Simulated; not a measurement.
## Single-point calculation of Si48C47 (charge +2) (part 2 of 2)

Si48C47 (defect cell, 95 atoms in the cell, total charge +2); DFT, r2SCAN, PAW, plane waves; cutoff 500 eV, 1×1×1 k-mesh, Fermi–Dirac smearing of 0.01 eV.

Output, continued:
```
  k-point 0: bands = ["-6.6281", "-6.0875", "-6.0184", "-5.8865", "-5.4727", "-5.3696", "-5.2972", "-5.0219", "-4.8449", "-4.7684", ... 74 levels left out ..., "3.6477", "3.6764", "3.7168", "3.7587", "3.8551", "3.9221", "3.9822", "4.0483", "4.0858", "4.1362", "4.1659", "4.3776", "4.4279", "4.5352", "4.6369", "4.7184", "4.7413", "4.8337", "4.8864", "4.9810", "5.1586", "5.1842", "5.2274", "5.2703", "5.2923", "5.3542", "5.4083", "5.4358", "5.4577",
      "5.5206", "5.5409", "5.5762", "5.6001", "5.6511", "5.6868", "5.7364", "5.7577", "5.7942", "5.8552", "5.9236", "5.9546", "6.0049", "6.0510", "6.1264", "6.1679", "6.1882", "6.2374", "6.3250", "6.3918", "6.4539", "6.4920", "6.5048", "6.5146", "6.5605", "6.6162", "6.6474", "6.7188", "6.7728", "6.8252", "6.9274", "6.9455", "6.9636", "7.0040", "7.0402", "7.0853", "7.1055", "7.1499", "7.2074", "7.2420",
      "7.2601", "7.3127", "7.3520", "7.3675", "7.3994", "7.4290", "7.4624", "7.5047", "7.5143", "7.5465", "7.5871", "7.6032", "7.6572", "7.6745", "7.7280", "7.7718", "7.8068", "7.8604", "7.9051", "7.9440", "7.9836", "8.0471", "8.0979", "8.1264", "8.1737", "8.2150", "8.3262", "8.3592", "8.4673", "8.5322", "8.5969", "8.7024", "8.7273", "8.7633", "8.9562", "9.1419", "11.3535", "11.5462", "11.6578", "12.5271",
      "12.6383", "12.7537", "12.8442", "13.0324", "13.2014", "13.4010", "13.4892", "13.5895", "13.6055", "13.6907", "13.7174", "13.7673", "13.7774", "13.9317", "13.9880", "14.1620", "14.2059", "14.3414", "14.4095", "14.5767", "14.6578", "14.7839", "14.8833", "14.9016", "14.9461", "14.9697", "15.0151", "15.0625", "15.1078", "15.1578", "15.1897", "15.2492", "15.3968", "15.4387", "15.4811", "15.6441", "15.6856", "15.7362", "15.7956", "15.8617",
      "15.8908", "15.9483", "15.9646", "16.0567", "16.0837", "16.1753", "16.2098", "16.2360", "16.2661", "16.2764", "16.3195", "16.3450", "16.3709", "16.4389", "16.4583", "16.5317", "16.6233", "16.6835", "16.7017", "16.8074", "16.8552", "16.8979", "16.9588", "17.0193", "17.0539", "17.0937", "17.1165", "17.1530", "17.1886", "17.2137", "17.2277", "17.3160", "17.3508", "17.4179", "17.4438", "17.4838", "17.5255", "17.5488", "17.5824", "17.6082",
      "17.6453", "17.7205", "17.7335", "17.7991", "17.8359", "17.8834", "17.8934", "17.9491", "17.9624", "18.0068", "18.0284"]
--- Löwdin populations: 95 sites ---
  site symbol       q [e]
     0     Si      2.8660
     1     Si      2.8657
     2     Si      2.8606
     3     Si      2.8697
     4     Si      2.8670
     5     Si      3.0323
     6     Si      3.0369
     7     Si      2.8662
     8     Si      2.8579
     9     Si      3.0409
    10     Si      2.8591
    11     Si      2.8692
    12     Si      2.8787
    13     Si      2.8711
    14     Si      2.8730
    15     Si      2.8788
    16     Si      2.8706
    17     Si      3.0285
    18     Si      2.8711
    19     Si      2.8800
    20     Si      2.8699
    21     Si      2.8712
    22     Si      2.8785
    23     Si      2.8795
    24     Si      2.8796
    25     Si      2.8789
    26     Si      2.8818
    27     Si      2.8712
    28     Si      2.8804
    29     Si      2.8801
    30     Si      2.8795
    31     Si      2.8716
    32     Si      2.8718
    33     Si      2.8794
    34     Si      2.8839
    35     Si      2.8793
    36     Si      2.8642
    37     Si      2.8644
    38     Si      2.8641
    39     Si      2.8646
    40     Si      2.8643
    41     Si      2.8660
    42     Si      2.8658
    43     Si      2.8645
    44     Si      2.8637
    45     Si      2.8666
    46     Si      2.8642
    47     Si      2.8645
    48      C      5.0140
    49      C      5.0145
    50      C      5.0155
    51      C      5.0144
    52      C      5.0147
    53      C      4.9949
    54      C      4.9940
    55      C      5.0140
    56      C      5.0161
    57      C      4.9950
    58      C      5.0156
    59      C      5.0142
    60      C      5.0137
    61      C      5.0138
    62      C      5.0169
    63      C      5.0138
    64      C      5.0140
    65      C      4.9966
    66      C      4.9971
    67      C      5.0136
    68      C      5.0167
    69      C      4.9946
    70      C      5.0165
    71      C      5.0134
    72      C      5.0242
    73      C      5.0036
    74      C      4.9987
    75      C      5.0241
    76      C      5.0048
    77      C      5.0051
    78      C      5.0163
    79      C      5.0009
    80      C      5.0025
    81      C      5.0264
    82      C      5.0147
    83      C      5.0261
    84      C      5.0267
    85      C      5.0164
    86      C      5.0262
    87      C      5.0167
    88      C      5.0252
    89      C      5.0263
    90      C      5.0263
    91      C      5.0255
    92      C      5.0257
    93      C      5.0148
    94      C      5.0259
  spilling = 0.010325 (of n_electrons = 378.000000)
```

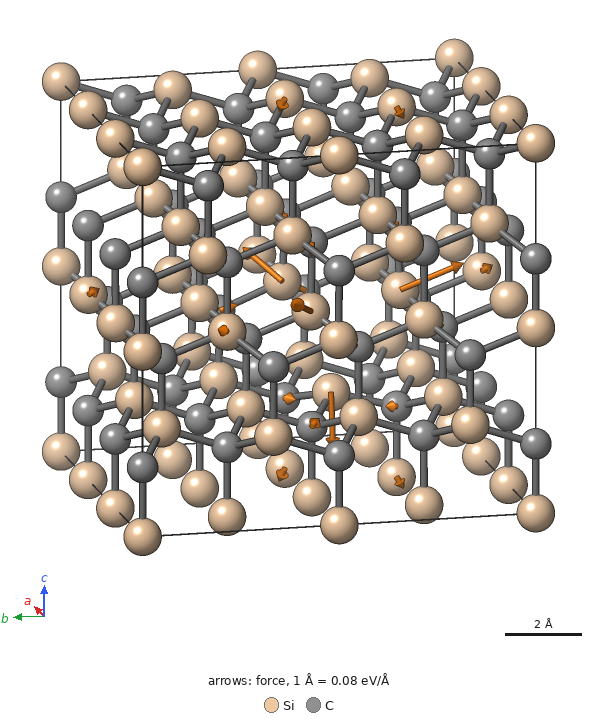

Fig. 1: Forces on the atoms as orange arrows (ball-and-stick view of the cell of the calculation, seen at an oblique angle); the smallest are left out. The largest act on Si6 (0.15 eV/Å); Si7 (0.14 eV/Å); Si10 (0.13 eV/Å); Si18 (0.13 eV/Å), among others. Atoms are counted from 1 in the order of the input and aren't labelled in the picture. 

The run was set up as follows.

The input:
```yaml
crystal:
  lattice:
    - [9.234204, 0.000000, 0.000000]
    - [0.000000, 10.662740, 0.000000]
    - [0.000000, 0.000000, 10.075947]
  atoms:
    - { symbol: Si, position: [0.000342, 0.999360, 0.500601] }
    - { symbol: Si, position: [0.333672, 0.998816, 0.500895] }
    - { symbol: Si, position: [0.165717, 0.249123, 0.501504] }
    - { symbol: Si, position: [0.999579, 0.501454, 0.501146] }
    - { symbol: Si, position: [0.666373, 0.998972, 0.500874] }
    - { symbol: Si, position: [0.500463, 0.240322, 0.503901] }
    - { symbol: Si, position: [0.324219, 0.504733, 0.503663] }
    - { symbol: Si, position: [0.165874, 0.750208, 0.500750] }
    - { symbol: Si, position: [0.834956, 0.248625, 0.501220] }
    - { symbol: Si, position: [0.675961, 0.504195, 0.503336] }
    - { symbol: Si, position: [0.500122, 0.751150, 0.501298] }
    - { symbol: Si, position: [0.834233, 0.750590, 0.500878] }
    - { symbol: Si, position: [0.000303, 0.165851, 0.249808] }
    - { symbol: Si, position: [0.332177, 0.166014, 0.249258] }
    - { symbol: Si, position: [0.165642, 0.415909, 0.249120] }
    - { symbol: Si, position: [0.000050, 0.666900, 0.249532] }
    - { symbol: Si, position: [0.668275, 0.165949, 0.249160] }
    - { symbol: Si, position: [0.500135, 0.416722, 0.238131] }
    - { symbol: Si, position: [0.333551, 0.668107, 0.249153] }
    - { symbol: Si, position: [0.166703, 0.916577, 0.249576] }
    - { symbol: Si, position: [0.834738, 0.415532, 0.248769] }
    - { symbol: Si, position: [0.666665, 0.668127, 0.249195] }
    - { symbol: Si, position: [0.500092, 0.917093, 0.249770] }
    - { symbol: Si, position: [0.833500, 0.916759, 0.249629] }
    - { symbol: Si, position: [0.166228, 0.082869, 0.750777] }
    - { symbol: Si, position: [0.000002, 0.332806, 0.750794] }
    - { symbol: Si, position: [0.499996, 0.082013, 0.750637] }
    - { symbol: Si, position: [0.332094, 0.332533, 0.750891] }
    - { symbol: Si, position: [0.165672, 0.583982, 0.750293] }
    - { symbol: Si, position: [0.000022, 0.833432, 0.750628] }
    - { symbol: Si, position: [0.833791, 0.082799, 0.750652] }
    - { symbol: Si, position: [0.668050, 0.332449, 0.750884] }
    - { symbol: Si, position: [0.499943, 0.584651, 0.750754] }
    - { symbol: Si, position: [0.333188, 0.833589, 0.750677] }
    - { symbol: Si, position: [0.834126, 0.584036, 0.750514] }
    - { symbol: Si, position: [0.666720, 0.833616, 0.750757] }
    - { symbol: Si, position: [0.000003, 0.999662, 0.000080] }
    - { symbol: Si, position: [0.332872, 0.999976, 0.000030] }
    - { symbol: Si, position: [0.166205, 0.249344, 0.999917] }
    - { symbol: Si, position: [0.000048, 0.499353, 0.999712] }
    - { symbol: Si, position: [0.667141, 0.999964, 0.999987] }
    - { symbol: Si, position: [0.500117, 0.250195, 0.998755] }
    - { symbol: Si, position: [0.333558, 0.499779, 0.998466] }
    - { symbol: Si, position: [0.166760, 0.750350, 0.999802] }
    - { symbol: Si, position: [0.834005, 0.249227, 0.999768] }
    - { symbol: Si, position: [0.666317, 0.499750, 0.998806] }
    - { symbol: Si, position: [0.500032, 0.750763, 0.999841] }
    - { symbol: Si, position: [0.833284, 0.750422, 0.000045] }
    - { symbol: C, position: [0.000192, 0.999662, 0.187523] }
    - { symbol: C, position: [0.333541, 0.000124, 0.187539] }
    - { symbol: C, position: [0.166713, 0.249920, 0.187553] }
    - { symbol: C, position: [0.000309, 0.500048, 0.187341] }
    - { symbol: C, position: [0.666740, 0.000047, 0.187475] }
    - { symbol: C, position: [0.500327, 0.249732, 0.189474] }
    - { symbol: C, position: [0.333140, 0.500229, 0.189226] }
    - { symbol: C, position: [0.166869, 0.749784, 0.187377] }
    - { symbol: C, position: [0.833909, 0.249655, 0.187283] }
    - { symbol: C, position: [0.667328, 0.500235, 0.189472] }
    - { symbol: C, position: [0.500120, 0.750332, 0.187393] }
    - { symbol: C, position: [0.833414, 0.749879, 0.187546] }
    - { symbol: C, position: [0.999985, 0.999640, 0.687524] }
    - { symbol: C, position: [0.333220, 0.000261, 0.687630] }
    - { symbol: C, position: [0.166465, 0.249742, 0.687837] }
    - { symbol: C, position: [0.999788, 0.499640, 0.687576] }
    - { symbol: C, position: [0.666584, 0.000256, 0.687610] }
    - { symbol: C, position: [0.500014, 0.251525, 0.687325] }
    - { symbol: C, position: [0.334907, 0.499022, 0.687165] }
    - { symbol: C, position: [0.166831, 0.749807, 0.687464] }
    - { symbol: C, position: [0.833532, 0.249679, 0.687678] }
    - { symbol: C, position: [0.664989, 0.498923, 0.687103] }
    - { symbol: C, position: [0.499934, 0.750261, 0.687776] }
    - { symbol: C, position: [0.832980, 0.749826, 0.687614] }
    - { symbol: C, position: [0.000626, 0.166072, 0.438050] }
    - { symbol: C, position: [0.333241, 0.168174, 0.437404] }
    - { symbol: C, position: [0.167729, 0.415956, 0.437717] }
    - { symbol: C, position: [0.999963, 0.666590, 0.437862] }
    - { symbol: C, position: [0.667318, 0.168074, 0.437292] }
    - { symbol: C, position: [0.335319, 0.665937, 0.437299] }
    - { symbol: C, position: [0.167400, 0.916258, 0.437815] }
    - { symbol: C, position: [0.832883, 0.414529, 0.436778] }
    - { symbol: C, position: [0.665116, 0.666065, 0.437395] }
    - { symbol: C, position: [0.500069, 0.916803, 0.437990] }
    - { symbol: C, position: [0.832929, 0.917068, 0.437820] }
    - { symbol: C, position: [0.166543, 0.083140, 0.938302] }
    - { symbol: C, position: [0.000100, 0.333091, 0.938162] }
    - { symbol: C, position: [0.499987, 0.083756, 0.938656] }
    - { symbol: C, position: [0.333364, 0.333200, 0.938365] }
    - { symbol: C, position: [0.167015, 0.583045, 0.938060] }
    - { symbol: C, position: [0.000033, 0.832959, 0.938180] }
    - { symbol: C, position: [0.833467, 0.083063, 0.938133] }
    - { symbol: C, position: [0.666901, 0.333210, 0.938378] }
    - { symbol: C, position: [0.500050, 0.583365, 0.938272] }
    - { symbol: C, position: [0.333394, 0.833445, 0.938156] }
    - { symbol: C, position: [0.832979, 0.583008, 0.938729] }
    - { symbol: C, position: [0.666684, 0.833426, 0.938232] }
  symmetry: { detect: false }
kpoints:
  mp_grid: { grid: [1, 1, 1], shift: [0.25, 0.25, 0.25] }
hamiltonian:
  xc: r2scan
total_charge: 2
scf:
  occupations: { method: fermi_dirac, width: 0.01 }
output:
  forces: true
  eigenvalues: true
  populations: true
  charged_corrections: { epsilon: 9.7 }
  eigenstates: { kpoints: [[0.25, 0.25, 0.25]], e_range: [-6.0, 6.0], localisation: true }
```

Key numbers:

```json
{"quantity": "outcome", "value": "converged"}
{"quantity": "electrons treated", "value": "378"}
{"quantity": "free energy", "value": "−42549.4838 eV"}
{"quantity": "Fermi energy", "value": "10.248 eV"}
{"quantity": "largest force (length of the vector)", "value": "0.147 eV/Å"}
{"quantity": "hardware", "value": "7 threads of Arm Neoverse-V2, shared host"}
{"quantity": "wall time", "value": "74 s (CPU time 6.3 min)"}
{"quantity": "peak memory", "value": "4 GiB"}
```

The k-point mesh may be coarse for a cell of this size, so the results may not be converged.
